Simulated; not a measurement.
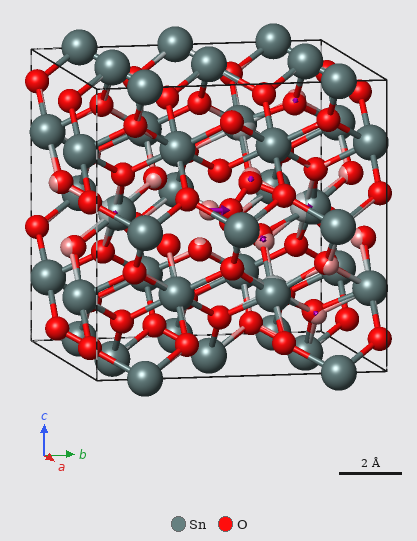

This is a relaxation of a defect cell of composition Sn23O49 (cell charge +1). The starting structure is drawn faded, the final one solid; purple arrows show the displacements, at their true length.

A ball-and-stick model of the cell of the calculation, reduced to other axes (origin shifted), seen slightly off an axis. Lengths and directions refer to the drawn axes.

These are results of DFT, PBEsol, PAW, plane waves, not measurements. Set-up: plane-wave cutoff 420 eV; k-point mesh 1 × 1 × 1; mesh shifted by (0.25, 0.25, 0.25); collinear spin; atoms relaxed in a fixed cell; force threshold 0.03 eV/Å; at most 80 steps.

### Atoms of which element are displaced furthest, and by how much?

Oxygen: up to 0.73 Å, against 0.26 Å for tin.

### Describe the change and its energy.

The atom that moves furthest is an O atom (0.73 Å along +b). Largest moves by element: O 0.73 Å, Sn 0.26 Å. The cell doesn't change. Near-neighbour distances that change, for instance: O–O 2.095 → 1.353 Å, O–O 2.046 → 1.355 Å, O–Sn 2.050 → 2.420 Å, O–Sn 2.086 → 2.413 Å. New near contacts form, among them: O–O (2.05 → 1.35 Å), O–O (2.10 → 1.35 Å). Bond angles that change, for instance: O–Sn–O 78.5° → 58.8°, Sn–O–Sn 131.1° → 118.8°, O–Sn–O 177.7° → 166.7°. Over 9 geometry steps the energy falls by 2.547 eV per cell of the calculation. The largest force component goes from 1.1 to 0.012 eV/Å. The program noted that the starting moments weren't kept. Cost: 27 s on 1 × NVIDIA GB300 Max-Q with 8 threads of Arm Neoverse-V2, peak memory 2 GiB.

Limits of the set-up: the cell is charged, on a uniform background, and energies carry no finite-size correction.
